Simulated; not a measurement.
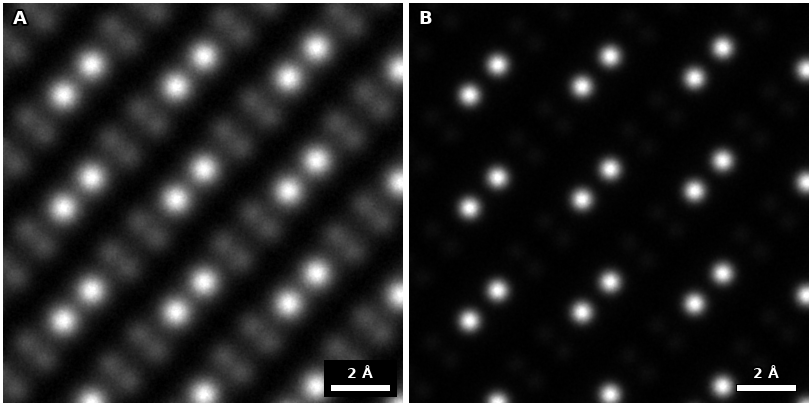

Two simulated images of the same area of ThSi₂ (I4_1/amd, No. 141) along [111], with a probe of 0.56 Å. One is incoherent Z contrast (Z^1.7 per atom), the other the projected potential of neutral atoms blurred by the probe (iDPC-like, thin sample). Brightness is counted from the darkest point of the image. Shot noise was added. Structure used: the end point of a relaxation at fixed volume with the program, DFT PBEsol, scalar-relativistic, plane waves, PAW.

### Which panel is which, and how can one tell?

B is the Z-contrast image and A the potential image. The columns of 1 Si per repeat reach about 4 % of the brightest peak (1 Th) in B but about 27 % in A, mainly since the potential grows much more slowly with atomic number. The Si columns show clearly in A alone.

Time and hardware: a run of the PBEsol fixed-volume relaxation behind this (6 atoms in its input) needed 7.3 s on 4 threads of Intel Xeon Platinum 8559C (Emerald Rapids), with a peak memory of 0.66 GiB. The host was shared, and the program was a development build.
